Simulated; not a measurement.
## Electronic structure of Ta₂N₃ in real space

The calculation's input:

```
crystal:
  lattice:
    - [-4.9026163277, 4.9026163277, 4.9026163277]
    - [4.9026163277, -4.9026163277, 4.9026163277]
    - [4.9026163277, 4.9026163277, -4.9026163277]
  atoms:
    - { symbol: Ta, position: [0.25, 0.2107297488, 0.9607297488] }
    - { symbol: Ta, position: [0.75, 0.2892702512, 0.5392702512] }
    - { symbol: Ta, position: [0.9607297488, 0.25, 0.2107297488] }
    - { symbol: Ta, position: [0.5392702512, 0.75, 0.2892702512] }
    - { symbol: Ta, position: [0.2107297488, 0.9607297488, 0.25] }
    - { symbol: Ta, position: [0.2892702512, 0.5392702512, 0.75] }
    - { symbol: Ta, position: [0.75, 0.7892702512, 0.0392702512] }
    - { symbol: Ta, position: [0.25, 0.7107297488, 0.4607297488] }
    - { symbol: Ta, position: [0.0392702512, 0.75, 0.7892702512] }
    - { symbol: Ta, position: [0.4607297488, 0.25, 0.7107297488] }
    - { symbol: Ta, position: [0.7892702512, 0.0392702512, 0.75] }
    - { symbol: Ta, position: [0.7107297488, 0.4607297488, 0.25] }
    - { symbol: Ta, position: [0.5, 0.5, 0.5] }
    - { symbol: Ta, position: [0.5, 0.0, 0.0] }
    - { symbol: Ta, position: [0.0, 0.5, 0.0] }
    - { symbol: Ta, position: [0.0, 0.0, 0.5] }
    - { symbol: "N", position: [0.5345761389, 0.7763911754, 0.5513697394] }
    - { symbol: "N", position: [0.725021436, 0.9832063995, 0.9486302606] }
    - { symbol: "N", position: [0.9654238611, 0.5167936005, 0.2418150365] }
    - { symbol: "N", position: [0.774978564, 0.7236088246, 0.2581849635] }
    - { symbol: "N", position: [0.5513697394, 0.5345761389, 0.7763911754] }
    - { symbol: "N", position: [0.9486302606, 0.725021436, 0.9832063995] }
    - { symbol: "N", position: [0.2418150365, 0.9654238611, 0.5167936005] }
    - { symbol: "N", position: [0.2581849635, 0.774978564, 0.7236088246] }
    - { symbol: "N", position: [0.7763911754, 0.5513697394, 0.5345761389] }
    - { symbol: "N", position: [0.9832063995, 0.9486302606, 0.725021436] }
    - { symbol: "N", position: [0.5167936005, 0.2418150365, 0.9654238611] }
    - { symbol: "N", position: [0.7236088246, 0.2581849635, 0.774978564] }
    - { symbol: "N", position: [0.4654238611, 0.2236088246, 0.4486302606] }
    - { symbol: "N", position: [0.274978564, 0.0167936005, 0.0513697394] }
    - { symbol: "N", position: [0.0345761389, 0.4832063995, 0.7581849635] }
    - { symbol: "N", position: [0.225021436, 0.2763911754, 0.7418150365] }
    - { symbol: "N", position: [0.4486302606, 0.4654238611, 0.2236088246] }
    - { symbol: "N", position: [0.0513697394, 0.274978564, 0.0167936005] }
    - { symbol: "N", position: [0.7581849635, 0.0345761389, 0.4832063995] }
    - { symbol: "N", position: [0.7418150365, 0.225021436, 0.2763911754] }
    - { symbol: "N", position: [0.2236088246, 0.4486302606, 0.4654238611] }
    - { symbol: "N", position: [0.0167936005, 0.0513697394, 0.274978564] }
    - { symbol: "N", position: [0.4832063995, 0.7581849635, 0.0345761389] }
    - { symbol: "N", position: [0.2763911754, 0.7418150365, 0.225021436] }
basis:
  ecutwfc: 420
kpoints:
  mp_grid: { grid: [6, 6, 6] }
hamiltonian:
  xc: lda
scf:
  occupations: { method: gaussian, width: 0.1 }
output:
  forces: true
  stress: true
  eigenvalues: true
  write_density: true
  write_potential: true
  elf: true
  volumetric_format: npy
relax:
  adjacent_minimum: "off"
  f_tol: 0.005
  max_steps: 50
  cell: { stress_tol: 0.05 }
```

Launched as:

```sh
dft run input.yaml --threads 8 --pin off --max-ram 22528MiB --backend cpu --events-out ev --progress --plain --runs-dir out
```

The fields are those of the relaxed geometry.

Space group Ia-3; a generated structure, not necessarily the stable one.

Level of theory: DFT LDA, scalar-relativistic, plane waves, PAW.

Core electrons are frozen (PAW), and the valence fields are smoothed inside the atomic spheres.

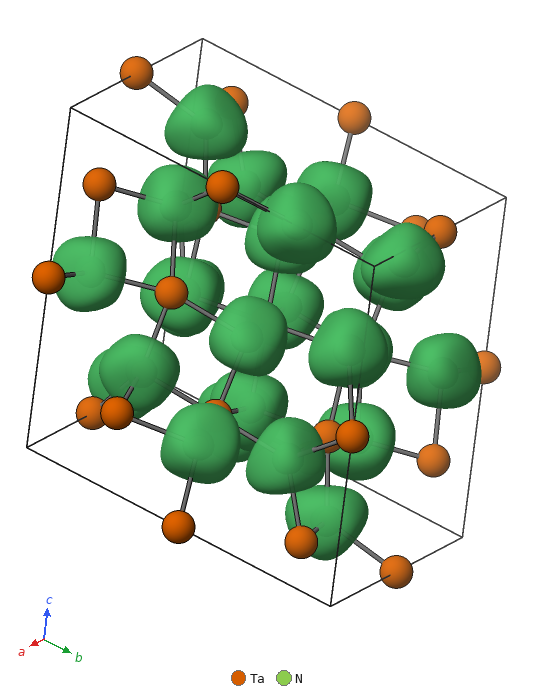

Figure 1. Isosurface of the ELF at 0.6 (green), seen slightly off an axis. Core shells and regions of very low density are left out. Sticks mark near contacts.

> Identify the bonds, lone pairs and shells in this picture.

At this value the surface marks out 24 regions wrapped around N (the valence shell of each), counted in one cell of 40 atoms. Any copies at cell faces, edges or corners count once. Along the contacts the grid gives the following. Ta–N (2.05 Å): the ELF peaks at about 0.80 in the valence shell of N, 0.6 Å from its nucleus, and is about 0.30 at the midpoint: no shared electron pair shows on this line. Ta–N (2.10 Å): the ELF peaks at about 0.85 in the valence shell of N, 0.6 Å from its nucleus, and drops to about 0.20 between the two atoms; no localised pair shows between them.

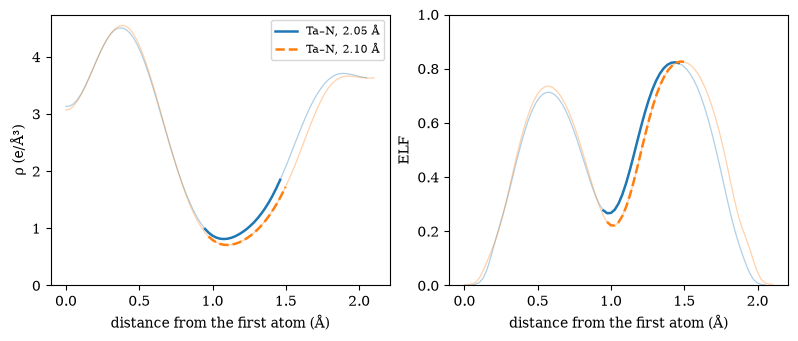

Figure 2. Valence pseudo-density and ELF along straight lines between neighbouring atoms. Thin, pale parts lie inside the atomic spheres.

> What can be read from the curves?

Ta–N (2.05 Å): ρ at the midpoint is about 0.84 e/Å³; the ELF peaks at about 0.80 in the valence shell of N, 0.6 Å from its nucleus, and is about 0.30 at the midpoint; no localised pair shows between them.
Ta–N (2.10 Å): the density is about 0.73 e/Å³ at the midpoint; the ELF peaks at about 0.85 in the valence shell of N, 0.6 Å from its nucleus, and drops to about 0.20 between the two atoms (no localised pair shows between them).

> Metal or insulator at this level of theory?

It has no gap at the Fermi level in this calculation; for some compounds with open d or f shells that is a failure of the functional, or of the magnetic order tried, and not a property.

Timing: the LDA cell relaxation behind this (40 atoms in its input) took 77 s on 8 threads of Intel Xeon 6975P-C (Granite Rapids), with a peak memory of 4.2 GiB. The host was shared, and the program was a development build.
